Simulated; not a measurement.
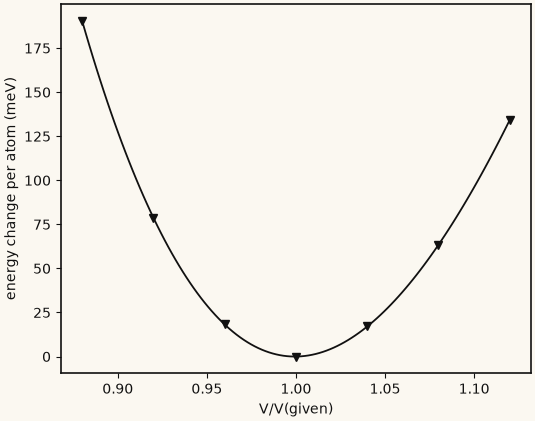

The picture above shows the energy change per atom against V/V(given) for Ta, space group P6/mmm (No. 191).

The given structure:
```
CELL_PARAMETERS angstrom
4.84931 0.00000 0.00000
-2.42466 4.19963 0.00000
0.00000 0.00000 2.71223
ATOMIC_POSITIONS crystal
Ta 0.00000 0.00000 0.00000
Ta 0.33333 0.66667 0.50000
Ta 0.66667 0.33333 0.50000
```

Method: plane-wave DFT, scalar-relativistic PAW made under PBE with cores redone for the functional, no dispersion; the given relaxed cell is scaled uniformly, energy at zero smearing counts from the unscaled cell, pressure at the given Fermi-Dirac smearing is positive in compression. Level: r2SCAN, no spin polarisation.

```csv
setting,value
wave cutoff,500 eV
smearing width,0.1 eV
k mesh,9×9×13
```

V(given) is 18.41 Å³/atom.

From this curve and the settings, what does the calculation give for the pressure at the same points?

The pressure falls from 30.84 GPa at V/V(given) 0.88 to −17.74 GPa at 1.12, and changes sign near 1.00.

```csv
V/V(given),pressure (GPa)
0.88,30.84
0.92,18.55
0.96,8.40
1.00,-0.03
1.04,-7.04
1.08,-12.88
1.12,-17.74
```

Run times: 7 timed runs behind this (r2SCAN equation of state; inputs of 3 atoms) took 24 to 26 s of wall time each (median 24 s), on one thread of Intel Xeon Platinum 8259CL (Skylake/Cascade Lake). The hosts were shared with other jobs. The program was a development build.
